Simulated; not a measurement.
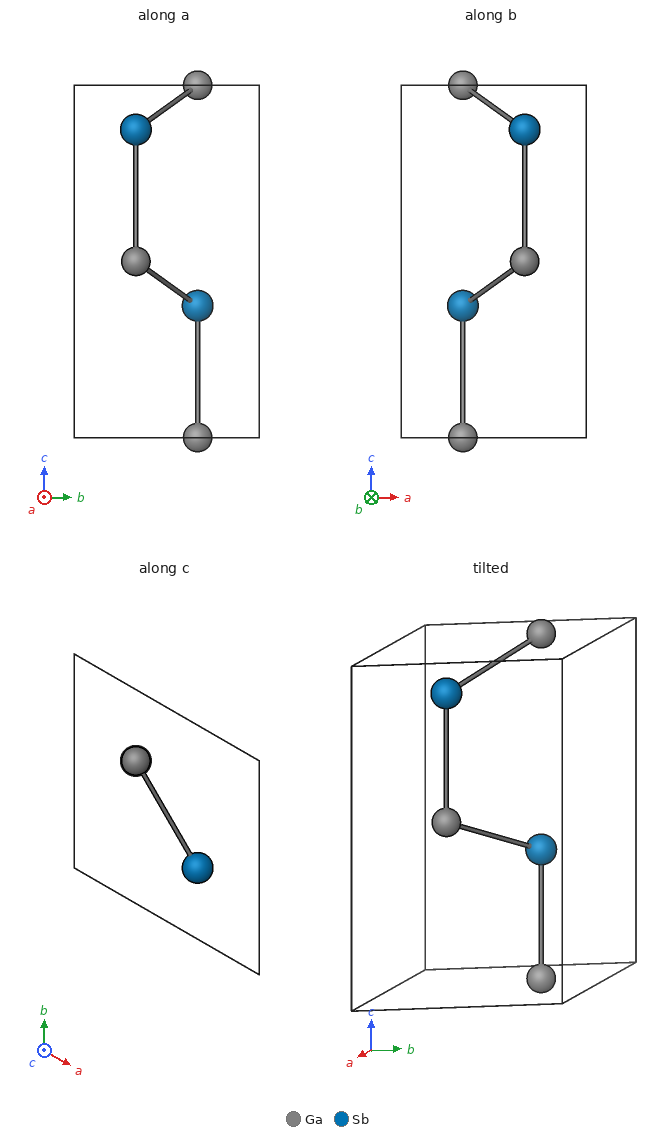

Structure drawing (ball-and-stick), viewed along the a axis, along the b axis, along the c axis and slightly off an axis. The parallelepiped is the conventional unit cell.

Lattice parameters: a = 4.324 Å, b = 4.324 Å, c = 7.120 Å, α = 90.00°, β = 90.00°, γ = 120.00°.

> Express the structure as a table of Wyckoff sites.

Space group P6_3mc (No. 186).
```csv
atom,site,x,y,z
Ga,2b,0.3333,0.6667,0.0005
Sb,2b,0.3333,0.6667,0.3745
```

The model was built from a structure type filled with these elements by a generator (whether the compound takes this form wasn't checked). This is the structure after a relaxation with DFT, r2SCAN, plane waves, PAW.

The r2SCAN relaxation behind this (4 atoms in its input) took 70 s on 2 threads of Arm Neoverse N1, with a peak memory of 0.59 GiB. The host was shared, so the time is rough. The program was a development build.
